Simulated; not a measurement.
HfRu, as given below.

```cif
data_structure
_symmetry_space_group_name_H-M 'P 1'
_symmetry_Int_Tables_number 1
_cell_length_a 3.2291
_cell_length_b 3.2291
_cell_length_c 3.2291
_cell_angle_alpha 90.000
_cell_angle_beta 90.000
_cell_angle_gamma 90.000
_cell_volume 33.67
loop_
_atom_site_label
_atom_site_type_symbol
_atom_site_fract_x
_atom_site_fract_y
_atom_site_fract_z
_atom_site_occupancy
Ru1 Ru 0.00000 0.00000 0.00000 1
Hf1 Hf 0.50000 0.50000 0.50000 1
```

It is based on coordinates from a relaxation with DFT, PAW plane waves, r2scan; the starting structure was generated, so it need not be a known form of this composition.

Q: Where will the first 2 clear peaks of its X-ray PDF lie (peak width σ = 0.12 Å), and from which pairs do they come?

A: 1. 2.80 Å: Ru–Hf at 2.80 Å
2. 3.22 Å: Hf–Hf at 3.23 Å; Ru–Ru at 3.23 Å

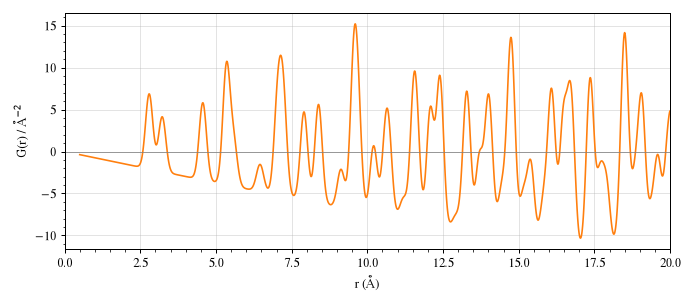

Computed X-ray G(r), with each pair weighted by the product of the atomic numbers (X-ray weights at Q = 0) and a uniform peak width σ = 0.12 Å, damped by exp(−(Q_damp r)²/2) with Q_damp = 0.020 Å⁻¹. There is no Q-range truncation.

Cost: the run behind this (2 atoms in its input) needed 22 s of wall time on 2 threads of Arm Neoverse V2, with a peak memory of 0.45 GiB. Launch command: `dft run input.yaml --threads 2 --pin off --max-ram 2560MiB --backend cpu --events-out ev --progress --plain --runs-dir out`. The host was shared, and the program was a development build.
